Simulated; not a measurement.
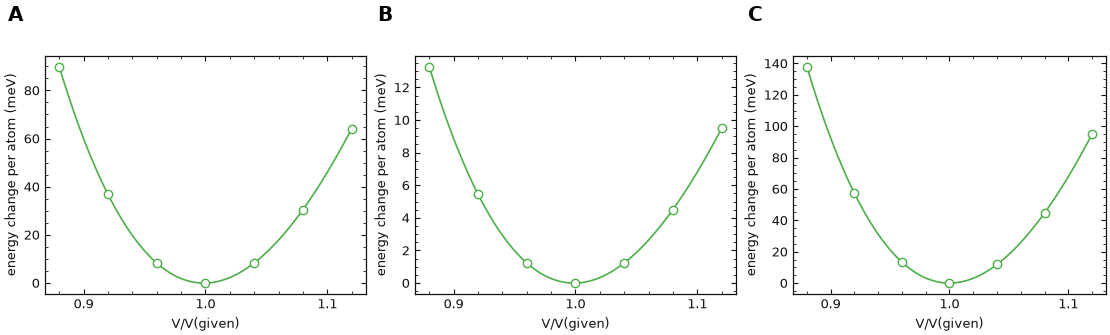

Each panel shows the energy change per atom against V/V(given) for one of these solids: C, Fd-3m (No. 227), 5.6 Å³/atom; Na, Pm-3m (No. 221), 38.9 Å³/atom; Zr, Pm-3m (No. 221), 23.5 Å³/atom.

Computed with an electronic-structure code: plane-wave DFT, scalar-relativistic PAW made under PBE with cores redone for the functional, no dispersion; the given relaxed cell is scaled uniformly, energy at zero smearing counts from the unscaled cell, pressure at the given Fermi-Dirac smearing is positive in compression. Level: PBEsol, no spin polarisation.

Question: Match the panels to the solids.

Answer: A is Zr (energy change per atom from 0.00 meV to 89.92 meV, V0 23.47 Å³/atom, B0 71.3 GPa); B is Na (energy change per atom from 0.00 meV to 13.28 meV, V0 38.85 Å³/atom, B0 6.37 GPa); C is C (energy change per atom from 0 meV to 138 meV, V0 5.61 Å³/atom, B0 449 GPa).

Run times: 21 timed runs behind this (PBEsol equation of state) took 0.42 to 1.6 s of wall time each (median 0.61 s), on 2 threads of Arm Neoverse V1 (where recorded). Some hosts were shared, and the program was a development build.
